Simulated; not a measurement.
**Two runs on Co**

System: Co (P6₃/mmc, 4 atoms in the cell).
Method of the first run: DFT, revPBE, plane waves (420 eV) with PAW, scalar-relativistic, spin-polarised.

Text and figures count atoms from 1; the logs count them from 0 in places.

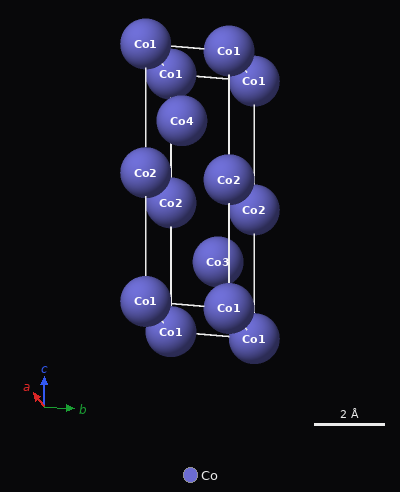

The input geometry (spheres-only view of the cell of the calculation, seen at an oblique angle; atoms are numbered from 1 in the order of the input).

## The input, the first run
```yaml
crystal:
  lattice:
    - [2.4431111993, 0.0, 0.0]
    - [-1.2215555997, 2.1157963629, 0.0]
    - [0.0, 0.0, 7.9233438801]
  atoms:
    - { symbol: Co, position: [0.0, 1.0, 1.0], spin: -1.736 }
    - { symbol: Co, position: [0.0, 0.0, 0.5], spin: -1.736 }
    - { symbol: Co, position: [0.3333333333, 0.6666666667, 0.25], spin: -1.753 }
    - { symbol: Co, position: [0.6666666667, 0.3333333333, 0.75], spin: -1.753 }
hamiltonian:
  xc: revpbe
  pseudopotentials:
    kind: paw
    paw:
      Co: "pseudopotentials/Co.paw"
basis:
  ecutwfc: 420
  fft_grid_basis: typed
kpoints:
  mp_grid: { grid: [16, 16, 5], shift: [0, 0, 0] }
magnetization:
  spin_polarized: true
scf:
  occupations: { method: fermi_dirac, width: 0.05 }
  lower_state_search: "off"
output:
  stress: true
  write_density: true
  write_potential: true
  elf: true
  volumetric_format: npy
```

Hardware: 2 threads of an x86-64 CPU, shared host.

## Output, shortened to warnings, some set-up lines, iterations and results (the first run)
```
Basis set: ecut = 420 eV, 765 PW (Γ)
Symmetry: 24 space group operations
k-points: 90 of 1280
Initial density: superposition of atomic densities (chi_scale 0.1, normalization cell)
[...]
SCF iter   1: F=—  HF=-20518.109117 eV  |F-HF|=—  |Δ(HF+E_count)|=         —  Δρ=5.33e-2 (↑5.33e-2 ↓1.63e-2)  dr2=6.01e-1  dr2_m=3.30e-1  M=-6.296 μB ∫|m|=6.420 μB  β_m=0.30  …
SCF iter   2: F=—  HF=-20518.158809 eV  |F-HF|=—  |Δ(HF+E_count)|=   4.97e-2  Δρ=3.33e-2 (↑3.33e-2 ↓1.71e-2)  dr2=1.17e-1  dr2_m=2.22e-1  M=-6.300 μB ∫|m|=6.513 μB  β_m=0.30  …
SCF iter   3: F=—  HF=-20518.287032 eV  |F-HF|=—  |Δ(HF+E_count)|=   1.28e-1  Δρ=6.13e-2 (↑6.13e-2 ↓2.60e-2)  dr2=2.24e0  dr2_m=2.89e-1  M=-6.291 μB ∫|m|=6.577 μB  β_m=0.30  …
SCF iter   4: F=—  HF=-20518.259057 eV  |F-HF|=—  |Δ(HF+E_count)|=   2.80e-2  Δρ=1.82e-2 (↑1.82e-2 ↓1.62e-2)  dr2=9.24e-3  dr2_m=1.07e-1  M=-6.306 μB ∫|m|=6.657 μB  β_m=0.30  …
SCF iter   5: F=—  HF=-20518.296677 eV  |F-HF|=—  |Δ(HF+E_count)|=   3.76e-2  Δρ=1.70e-2 (↑1.70e-2 ↓1.55e-2)  dr2=7.58e-2  dr2_m=8.02e-2  M=-6.306 μB ∫|m|=6.706 μB  β_m=0.30  …
[... 9 lines ...]
SCF iter  15: F=—  HF=-20518.343246 eV  |F-HF|=—  |Δ(HF+E_count)|=   8.51e-7  Δρ=1.66e-4 (↑1.66e-4 ↓2.71e-5)  dr2=1.36e-5  dr2_m=1.87e-6  M=-6.352 μB ∫|m|=6.971 μB  β_m=0.69  …
SCF iter  16: F=—  HF=-20518.343245 eV  |F-HF|=—  |Δ(HF+E_count)|=   3.54e-7  Δρ=7.55e-5 (↑7.55e-5 ↓1.03e-5)  dr2=2.92e-6  dr2_m=4.04e-7  M=-6.352 μB ∫|m|=6.971 μB  β_m=0.84  …
SCF iter  17: F=-20518.343245 eV  HF=-20518.343245 eV  |F-HF|=3.46e-8  |Δ(HF+E_count)|=   9.66e-8  Δρ=9.71e-6 (↑9.71e-6 ↓1.72e-6)  dr2=3.73e-8  dr2_m=6.42e-9  M=-6.352 μB …
SCF iter  18: F=-20518.343245 eV  HF=-20518.343245 eV  |F-HF|=1.56e-10  |Δ(HF+E_count)|=   2.11e-9  Δρ=7.35e-7 (↑6.40e-7 ↓7.35e-7)  dr2=2.29e-10  dr2_m=1.43e-10  M=-6.352 μB …
SCF 1 converged in 18 iterations: F = -20518.343245 eV  dr2 = 2.29e-10
SCF converged after 18 iterations
an eigenvalue changed by more than its tolerance at an iteration that met the thresholds in force, so the SCF went on 1 time: the last check found none over its tolerance
Magnetization: -6.3523 μB (30.8239 up, 37.1761 down)
Absolute magnetization: 6.9741 μB (∫|ρ↑−ρ↓|, with the PAW one-centre terms)
Spin contamination: 0.1039 ħ² per cell (⟨S²⟩ above its minimum at these occupations)
Per-site moments (μB) at R_I (Å): [(-1.6489548248782657, 1.0030884376688234), (-1.648954824878265, 1.0030884376688236), (-1.6699896537120658, 1.0030884376688236), (-1.669989653712066, 1.0030884376688234)]
Free energy (F): -20518.343245 eV
Harris-Foulkes:  -20518.343245 eV  (|F-HF|=1.56e-10)
Internal energy: -20518.315392 eV  (E = F + TS)
E sigma→0 (E₀):  -20518.329319 eV
Entropy (-TS):   -0.027853 eV (-6.963 meV/atom)
Fermi energy:    20.201569 eV
--- Per-component energies (eV) ---
  E_band       = -886.390200
  E_kinetic    = 1821.843178
  E_local      = -10995.199726  (includes V_loc(G=0)·N_el)
  E_nonlocal   = 1813.875411
  E_hartree    = 4625.968789
  E_xc         = -639.335240
  E_vxc        = -824.382599  (∫ρ·V_xc dr)
  E_paw        = -6075.229327  (= ΣΔE_a)
  E_vpaw       = -1954.465471  (= ΣTr[D̂ρ^β])
  E_aug_tail   = 0.000403  (compensation charges beyond the density's cutoff)
  E_ewald      = -11070.107063
  E_core_change = -0.131816  (= ΣΔE_core)
  E_smearing   = -0.027853  (= −TS)
  E_closure    = -0.000000  (closes the sum)
  Σ components = -20518.343245   (vs F -20518.343245, Δ=0.00e0)
--- Stress (GPa, compression-positive) ---
       19.334451       0.000000       0.000000
        0.000000      19.334451       0.000000
        0.000000       0.000000      19.757216
  P = ⅓ Tr σ = 19.4754 GPa (194.754 kbar)
```

For the second run the input was changed thus:
```diff
-    - [2.4431111993, 0.0, 0.0]
-    - [-1.2215555997, 2.1157963629, 0.0]
-    - [0.0, 0.0, 7.9233438801]
+    - [2.5772420615, 0.0, 0.0]
+    - [-1.2886210308, 2.231957097, 0.0]
+    - [0.0, 0.0, 8.3583486179]
```

Predict how the results change.

With the same functional and potentials, the second run lies 9.7 meV per atom lower. The net moment of the cell goes from −6.35 to −6.92 μB. The pressure goes from 19.48 to −12.69 GPa. The volume per atom goes from 10.24 to 12.02 Å³. The SCF takes 17 iterations against 18. The plane waves at Γ go from 765 to 957.

## Output, shortened to warnings, some set-up lines, iterations and results (the second run)
```
Basis set: ecut = 420 eV, 957 PW (Γ)
Symmetry: 24 space group operations
k-points: 90 of 1280
Initial density: superposition of atomic densities (chi_scale 0.1, normalization cell)
[...]
SCF iter   1: F=—  HF=-20517.971119 eV  |F-HF|=—  |Δ(HF+E_count)|=         —  Δρ=4.82e-2 (↑4.82e-2 ↓2.63e-2)  dr2=1.20e-1  dr2_m=6.01e-1  M=-6.680 μB ∫|m|=6.840 μB  β_m=1.00  …
SCF iter   2: F=—  HF=-20518.032265 eV  |F-HF|=—  |Δ(HF+E_count)|=   6.11e-2  Δρ=1.90e-2 (↑1.90e-2 ↓6.40e-3)  dr2=7.41e-2  dr2_m=5.81e-2  M=-6.653 μB ∫|m|=7.167 μB  β_m=1.00  …
SCF iter   3: F=—  HF=-20518.132084 eV  |F-HF|=—  |Δ(HF+E_count)|=   9.98e-2  Δρ=1.68e-2 (↑1.68e-2 ↓3.97e-3)  dr2=1.19e-1  dr2_m=2.88e-2  M=-6.692 μB ∫|m|=7.329 μB  β_m=0.30  …
SCF iter   4: F=—  HF=-20518.239733 eV  |F-HF|=—  |Δ(HF+E_count)|=   1.08e-1  Δρ=6.94e-3 (↑5.85e-3 ↓6.94e-3)  dr2=3.83e-3  dr2_m=1.62e-2  M=-6.738 μB ∫|m|=7.398 μB  β_m=1.00  …
SCF iter   5: F=—  HF=-20518.285502 eV  |F-HF|=—  |Δ(HF+E_count)|=   4.58e-2  Δρ=3.39e-3 (↑3.39e-3 ↓2.61e-3)  dr2=3.04e-3  dr2_m=3.21e-3  M=-6.778 μB ∫|m|=7.479 μB  β_m=1.00  …
[... 8 lines ...]
SCF iter  14: F=-20518.382059 eV  HF=-20518.382059 eV  |F-HF|=1.78e-8  |Δ(HF+E_count)|=   3.09e-7  Δρ=1.80e-5 (↑1.80e-5 ↓7.74e-6)  dr2=6.01e-8  dr2_m=4.06e-8  M=-6.919 μB …
SCF iter  15: F=-20518.382059 eV  HF=-20518.382059 eV  |F-HF|=4.31e-8  |Δ(HF+E_count)|=   7.00e-8  Δρ=1.10e-5 (↑1.10e-5 ↓2.75e-6)  dr2=5.28e-8  dr2_m=1.14e-8  M=-6.919 μB …
SCF iter  16: F=-20518.382029 eV  HF=-20518.382060 eV  |F-HF|=3.13e-5  |Δ(HF+E_count)|=   1.13e-6  Δρ=2.28e-4 (↑2.28e-4 ↓4.49e-5)  dr2=3.44e-5  dr2_m=3.72e-6  M=-6.919 μB …
SCF iter  17: F=-20518.382059 eV  HF=-20518.382059 eV  |F-HF|=7.46e-8  |Δ(HF+E_count)|=   1.13e-6  Δρ=1.13e-5 (↑1.13e-5 ↓4.03e-6)  dr2=8.47e-8  dr2_m=9.98e-9  M=-6.919 μB …
SCF 1 converged in 17 iterations: F = -20518.382059 eV  dr2 = 8.47e-8
SCF converged after 17 iterations
an eigenvalue changed by more than its tolerance at an iteration that met the thresholds in force, so the SCF went on 2 times, its first undamped step at iteration 15: the last check found none over its tolerance
Magnetization: -6.9187 μB (30.5406 up, 37.4594 down)
Absolute magnetization: 7.7041 μB (∫|ρ↑−ρ↓|, with the PAW one-centre terms)
Spin contamination: 0.1502 ħ² per cell (⟨S²⟩ above its minimum at these occupations)
Per-site moments (μB) at R_I (Å): [(-1.8103341714535373, 1.058159658778242), (-1.8103341714535395, 1.058159658778242), (-1.8256963549625131, 1.058159658778242), (-1.825696354962514, 1.058159658778242)]
Free energy (F): -20518.382059 eV
Harris-Foulkes:  -20518.382059 eV  (|F-HF|=7.46e-8)
Internal energy: -20518.349885 eV  (E = F + TS)
E sigma→0 (E₀):  -20518.365972 eV
Entropy (-TS):   -0.032174 eV (-8.043 meV/atom)
Fermi energy:    16.694948 eV
--- Per-component energies (eV) ---
  E_band       = -1112.601885
  E_kinetic    = 1801.871188
  E_local      = -11907.814858  (includes V_loc(G=0)·N_el)
  E_nonlocal   = 1816.906944
  E_hartree    = 4971.359166
  E_xc         = -632.153462
  E_vxc        = -814.424096  (∫ρ·V_xc dr)
  E_paw        = -6074.416732  (= ΣΔE_a)
  E_vpaw       = -1951.879702  (= ΣTr[D̂ρ^β])
  E_aug_tail   = 0.000332  (compensation charges beyond the density's cutoff)
  E_ewald      = -10493.970647
  E_core_change = -0.131816  (= ΣΔE_core)
  E_smearing   = -0.032174  (= −TS)
  E_closure    = -0.000000  (closes the sum)
  Σ components = -20518.382059   (vs F -20518.382059, Δ=0.00e0)
--- Stress (GPa, compression-positive) ---
      -12.709199      -0.000000      -0.000000
       -0.000000     -12.709199      -0.000000
       -0.000000      -0.000000     -12.651036
  P = ⅓ Tr σ = -12.6898 GPa (-126.898 kbar)
```

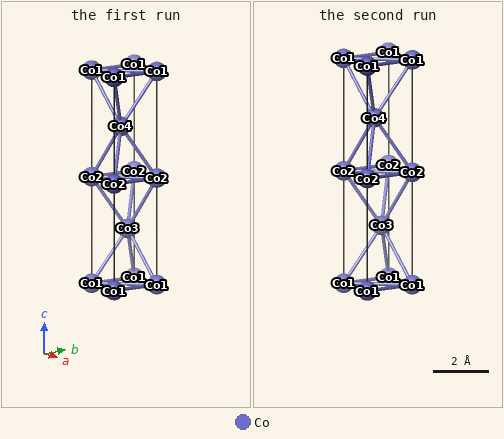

The two input geometries at one scale (ball-and-stick view of the cell of the calculation, seen slightly off an axis). No atom moves by more than 0.005 Å relative to the cell. The drawn cell changes as follows: a = b 2.443 → 2.577 Å (+5.5 %), c 7.923 → 8.358 Å (+5.5 %); the volume changes by +17.4 %. Among the contacts that change: Co1–Co1 2.443 → 2.577 Å, Co1–Co3 2.432 → 2.565 Å.

## The two runs side by side

| quantity | the first run | the second run |
| --- | --- | --- |
| outcome | converged | converged |
| free energy per atom (eV) | −5129.5858 | −5129.5955 |
| energy per atom, smearing taken to zero (eV) | −5129.5823 | −5129.5915 |
| net moment of the cell (μB) | −6.35 | −6.92 |
| absolute moment of the cell (μB) | 6.97 | 7.70 |
| pressure (GPa) | 19.48 | −12.69 |
| volume per atom (Å³) | 10.24 | 12.02 |
| SCF iterations | 18 | 17 |
| irreducible k-points | 90 | 90 |
| plane waves at Γ | 765 | 957 |
| wall time (shared host) | 23 s | 30 s |

For the first run: The cell is under a pressure of 19.5 GPa at this level, so it is not at its volume of zero pressure. For the second run: The cell is under a tension of 12.7 GPa at this level, so it is not at its volume of zero pressure.
